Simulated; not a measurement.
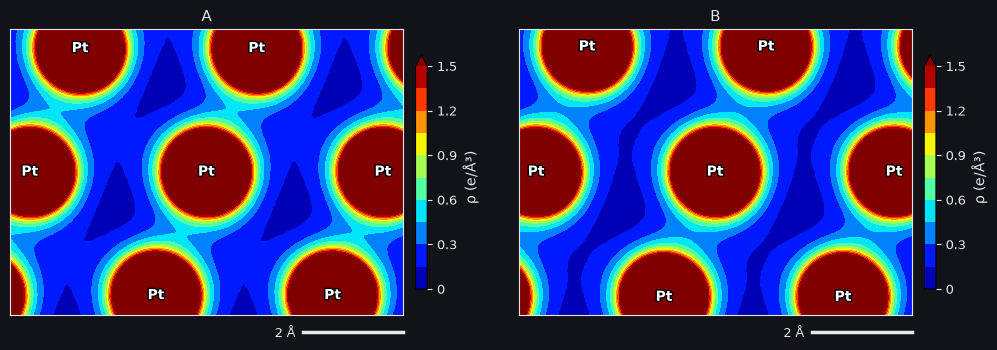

Pt. The valence electron density of two cells that differ in size, on the (001) plane of each (indices in the axes of the calculation cell), at one length scale and on one colour scale; one has 15.7 and the other 16.4 Å³ an atom.

All numbers below come from DFT, r2SCAN, plane waves (500 eV) with PAW, scalar-relativistic.

The larger cell:

```
Pt
1.0
    -2.17016    2.52668    1.33079
     2.52668   -2.17016    1.33079
     2.52882    2.52882   -0.67782
Pt
2
Direct
  0.01478 0.98522 0.00000
  0.73522 0.26478 0.50000
```

The smaller cell: a = 3.538 Å, b = 3.538 Å, c = 3.591 Å, α = 90.00°, β = 90.00°, γ = 135.63°.

### Which is the denser cell? Describe the effect of the change.

Panel A is the smaller cell, by 4 % in volume. From the larger cell to the smaller, one Pt–Pt contact goes from 2.71 to 2.67 Å, and the density at its midpoint from 0.43 to 0.46 e/Å³.

Of two timed runs behind this (inputs of 2 atoms), the shorter took 1.7 min of wall time and the longer 6 min, on 2 threads of Arm Neoverse V1. For example: r2SCAN equation of state, 1.7 min. The hosts were shared, and the program was a development build.
